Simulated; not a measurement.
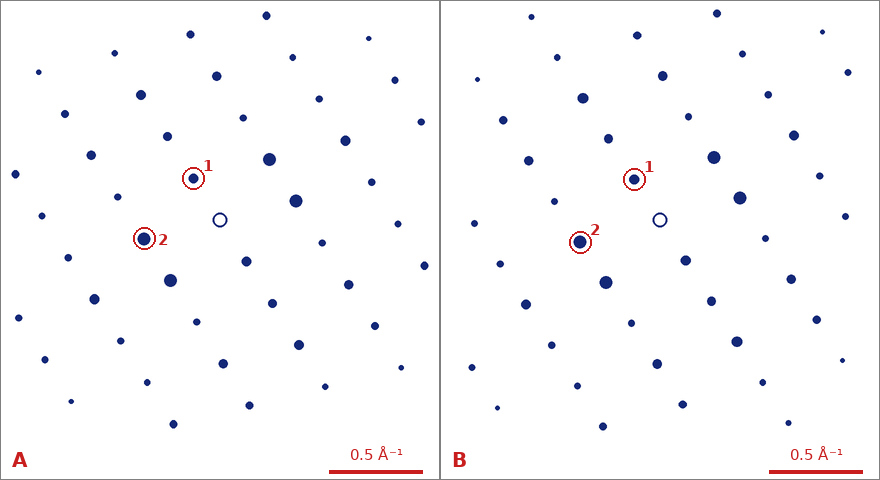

Kinematic electron diffraction patterns (300 kV, B = 0.5 Å², same scale) along [011] of the run's own cell, for the start and the end of one relaxation of Al2Pt with DFT PBE, scalar-relativistic, plane waves, PAW. k mesh 12×12×16. The start is a generated model structure, and the relaxation ends in the nearest stationary point of its symmetry, not necessarily the ground state. Spot 1 is -1 0 0 and spot 2 is 0 -1 1 in both.

Start structure:

```
Al Pt
1.0
     4.33731    0.00000    0.00000
    -2.16865    3.75622    0.00000
     0.00000    0.00000    3.05071
Al Pt
2 1
Direct
  0.33333 0.66667 0.50000
  0.66667 0.33333 0.50000
  0.00000 0.00000 0.00000
```

Q: Which pattern belongs to the start structure, and which to the relaxed one?

A: A is the start: its cell gives d(1) = 3.756 Å, d(2) = 2.368 Å and an angle of 71.6°. B is the relaxed structure, with d(1) = 3.852 Å (+2.6 %), d(2) = 2.236 Å (-5.6 %) and 73.1°.

Q: What did the relaxation do to the structure and the energy?

A: The volume changed by -5.4 % to 15.68 Å³ an atom; the fractional coordinates hardly changed; the space group stayed P6/mmm (No. 191); the free energy fell by 80 meV an atom. Relaxed cell: a = 4.448 Å, b = 4.448 Å, c = 2.745 Å, α = 90.00°, β = 90.00°, γ = 120.00°.

Timing: the PBE cell relaxation behind this (3 atoms in its input) took 55 s of wall time on one thread of AMD EPYC 7R43 (Zen 3), with a peak memory of 0.48 GiB. The command was `dft run input.yaml --threads 1 --pin off --max-ram 2560MiB --backend cpu --events-out ev --progress --plain --runs-dir out`. The host was shared with other jobs. The program was a development build.
